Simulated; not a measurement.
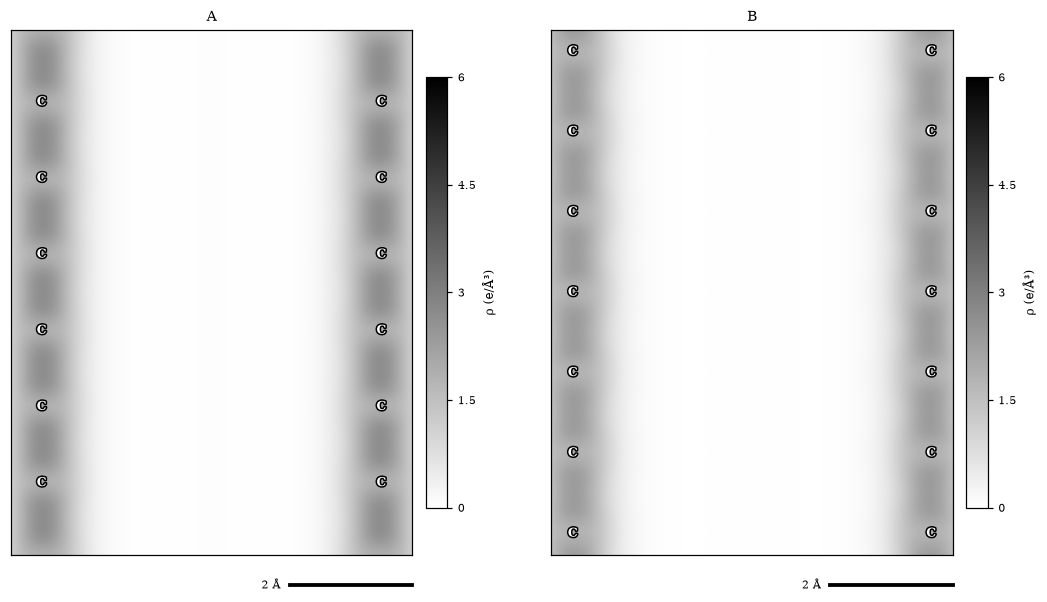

C. The valence charge density (pseudo) of two cells that differ in size, on the (010) plane of each (indices in the axes of the calculation cell), at one length scale and on one colour scale: B has 12.9 Å³ an atom and A 11.0.

Method: DFT, LDA (PW92), plane waves (420 eV) with PAW, scalar-relativistic.

In a PAW calculation such maps are meaningful between the atoms, not at the nuclei.

The larger cell:

```yaml
crystal:
  lattice:
    - [5.84317, 0.00000, 0.00000]
    - [-2.92159, 5.06034, 0.00000]
    - [0.00000, 0.00000, 1.30986]
  atoms:
    - { symbol: C, position: [0.00000, 0.00000, 0.00000] }
    - { symbol: C, position: [0.33333, 0.66667, 0.50000] }
    - { symbol: C, position: [0.66667, 0.33333, 0.50000] }
```

The smaller cell: a = 5.539 Å, b = 5.539 Å, c = 1.242 Å, α = 90.00°, β = 90.00°, γ = 120.00°.

**What does the compression do to the bonding and the properties?**

From the larger cell to the smaller, the shortest C–C contact goes from 1.31 to 1.24 Å, and the density at its midpoint from 2.3 to 2.7 e/Å³; the pressure goes from −13 to 19 GPa.

Cost: of two timed runs behind this (inputs of 3 atoms), the shorter needed 1.9 s of wall time and the longer 2 s, on 2 threads of Arm Neoverse V1. The hosts were shared, and the program was a development build.
